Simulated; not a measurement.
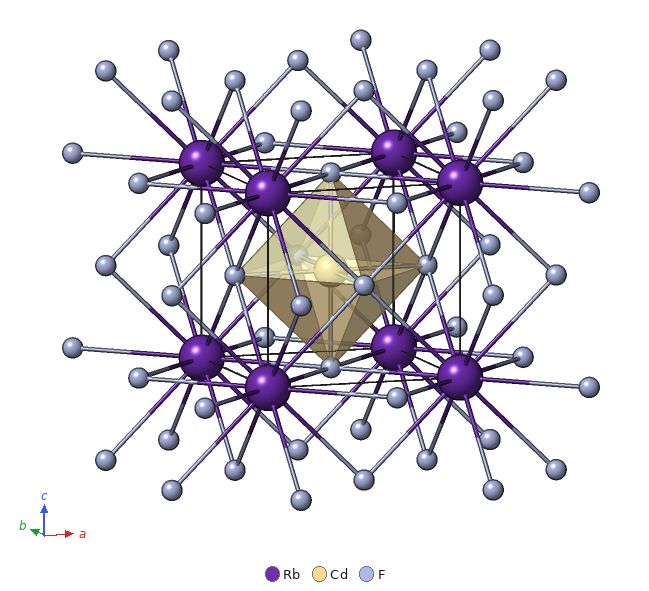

Structure drawing (polyhedral), viewed slightly off an axis. The lines enclose the conventional unit cell; boundary atoms appear with their images. A few atoms beyond the faces are included.

RbCdF3, space group P4/mmm (No. 123), a = 4.503 Å, b = 4.503 Å, c = 4.369 Å, α = 90.00°, β = 90.00°, γ = 90.00°. The model was built from a structure type filled with these elements by a generator (whether the compound takes this form wasn't checked). The cell was then strained or its atoms displaced on purpose. The program was used for an electronic-structure calculation on it.

This one geometry was computed with an electronic-structure code (DFT, plane waves, PAW) at three levels of theory: PBE, HSE06 and r2SCAN. It was relaxed with r2SCAN and then strained.

Which level gives the highest pressure at this volume, and what does that say about its equilibrium volume?

Highest: PBE (1.5 GPa), which points to the largest equilibrium volume. Lowest, with the smallest volume: r2SCAN (-1.7 GPa). Levels within 0.5 GPa of each other can't be told apart.

How does the band gap change with the level of theory?

PBE: a gap of 3.12 eV, indirect; r2SCAN: a gap of 3.84 eV, indirect; HSE06: a gap of 5.11 eV, indirect.

Collect the results in a table.

| level | cutoff (eV) | k-mesh of the run's cell | gap (eV) | pressure (GPa) |
| --- | --- | --- | --- | --- |
| PBE | 420 | 6×6×6 | 3.12 | 1.5 |
| HSE06 | 420 | 4×4×4 | 5.11 | -0.4 |
| r2SCAN | 500 | 6×6×6 | 3.84 | -1.7 |

Gaps are taken on the k-mesh or band path of each run.

Wall time of the runs with 5 atoms in the input: PBE single point, 1.9 s; r2SCAN single point, 5.2 s; HSE06 single point, 29 s. They ran on 4 threads of Arm Neoverse V1. Launch command: `dft run input.yaml --threads 4 --pin off --max-ram 4608MiB --backend cpu --events-out ev --progress --plain --runs-dir out`. The times give a sense of scale, and aren't a controlled comparison. The hosts were shared, so the times are rough. The program was a development build.
